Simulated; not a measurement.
The cell of BN (C2/c, No. 15). Origin of the cell: the geometry relaxed with the program, DFT PBE, scalar-relativistic, plane waves, PAW; the starting structure was generated, so it need not be a known form of this composition.

```
B N
1.0
     3.84334    0.00000    0.00000
     0.00000    3.85305    0.00000
    -1.09479    0.00000    8.53318
B N
8 8
Direct
  0.25000 0.25000 0.50000
  0.25000 0.75000 0.00000
  0.50000 0.55291 0.75000
  0.50000 0.44709 0.25000
  0.75000 0.75000 0.50000
  0.75000 0.25000 0.00000
  0.00000 0.05291 0.75000
  0.00000 0.94709 0.25000
  0.28021 0.20191 0.34846
  0.71979 0.20191 0.15154
  0.71979 0.79809 0.65154
  0.28021 0.79809 0.84846
  0.78021 0.70191 0.34846
  0.21979 0.70191 0.15154
  0.21979 0.29809 0.65154
  0.78021 0.29809 0.84846
```

Bond valence s = exp((R0 − d)/b), R0 fitted to published crystal structures with b = 0.37 Å; R0 in Å: B3+–N 1.483.

### Calculate the bond-valence sums (anions within 5 Å).

```tsv
site	x, y, z	formal valence	bond-valence sum	difference
B1	0.250, 0.250, 0.500	+3	3.16	0.16
B2	0.500, 0.553, 0.750	+3	3.03	0.03
N1	0.280, 0.202, 0.348	−3	3.09	0.09
```

The global instability index (root mean square of the differences over all atoms) is 0.10 v.u.: moderate strain, common in real structures. Cells relaxed with PBE tend to have slightly long bonds, which would lower such sums; a cell held at other lengths needn't follow.

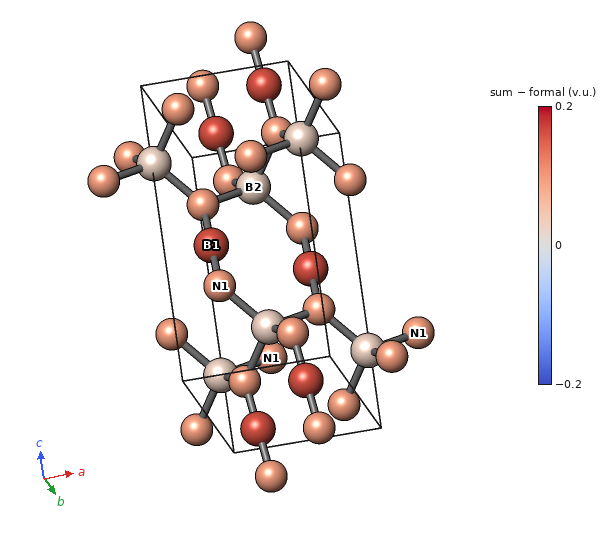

Atoms coloured by sum less the size of the formal valence, view from a free direction.

Run time: the PBE cell relaxation behind this (8 atoms in its input) took 78 s of wall time on one thread of Arm Neoverse V1, with a peak memory of 0.42 GiB. Command: `dft run input.yaml --threads 1 --pin off --max-ram 2560MiB --backend cpu --events-out ev --progress --plain --runs-dir out`. The host was shared, so the time is rough. The program was a development build.
